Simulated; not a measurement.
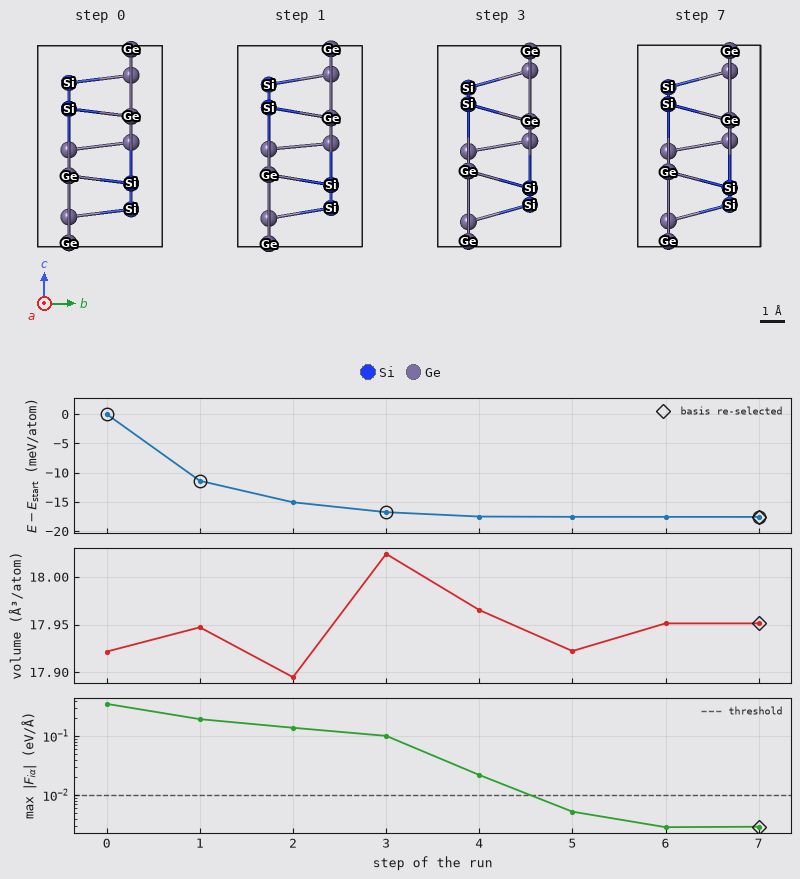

Frames of a relaxation of a crystal of SiGe2 (a generated structure, set up in Imma), marked on the history of the run. The picture is a ball-and-stick view of the conventional cell (2 times the calculation's cell), seen along the a axis. Lengths and directions refer to the drawn axes.

Level of theory: DFT PBE, scalar-relativistic, plane waves, PAW. Settings: plane-wave cutoff 420 eV; k-point mesh 10 × 10 × 10; occupations gaussian; smearing width 0.1 eV; no spin polarisation; cell and atoms relaxed; force threshold 0.01 eV/Å; at most 80 steps.

Q: Describe the path.

A: The largest moves relative to the cell, 0.19 Å, are those of Si atoms. By element the largest moves are Si 0.19 Å, Ge 0.17 Å. The drawn cell changes as follows: a 4.936 → 5.011 Å (+1.5 %), b 5.194 → 5.119 Å (−1.4 %), c 8.388 → 8.398 Å (+0.1 %); the volume changes by +0.2 %. Among the contacts that change: Ge–Ge 3.006 → 3.239 Å, Ge–Si 2.796 → 2.672 Å, Ge–Ge 2.796 → 2.906 Å, Ge–Ge 2.694 → 2.647 Å. Bond angles that change, for instance: Ge–Si–Ge 166.0° → 150.5°, Si–Ge–Si 166.0° → 150.5°, Ge–Ge–Ge 132.8° → 142.4°. The space group stays Imma (No. 74). The energy falls by 17.6 meV per atom in 6 accepted moves (7 points after the start). The largest force component goes from 0.35 to 0.0029 eV/Å. Pressure: −0.04 GPa at the start and −0.02 GPa at the end. The SCF was repeated once at an unchanged geometry on a basis and grid sized afresh for the cell, which shifted the energy by less than 0.05 meV per atom at most. The run took 5.7 min on 1 thread of Arm Neoverse V1 (shared host), peak memory 0.75 GiB. Energy changes below include the shifts from bases selected anew. From step 0 to 1: Si atoms move most (0.06 Å), volume +0.1 %, energy −11.4 meV per atom. From step 1 to 3: Ge atoms move most (0.15 Å), volume +0.4 %, energy −5.4 meV per atom. From step 3 to 7: Ge atoms move most (0.04 Å), volume −0.4 %, energy −0.8 meV per atom.

```csv
step,"E − E(0), meV/atom","largest force component, eV/Å","pressure, GPa","volume, Å³/atom",note
0,0.00,0.3509,-0.04,17.922,
1,-11.38,0.1934,-0.20,17.947,
2,-15.05,0.1382,0.31,17.895,
3,-16.74,0.1008,-0.23,18.024,
4,-17.49,0.0219,-0.10,17.965,
5,-17.54,0.0052,0.11,17.922,
6,-17.54,0.0029,-0.02,17.951,
7,-17.55,0.0029,-0.02,17.951,"same geometry, new basis"
```
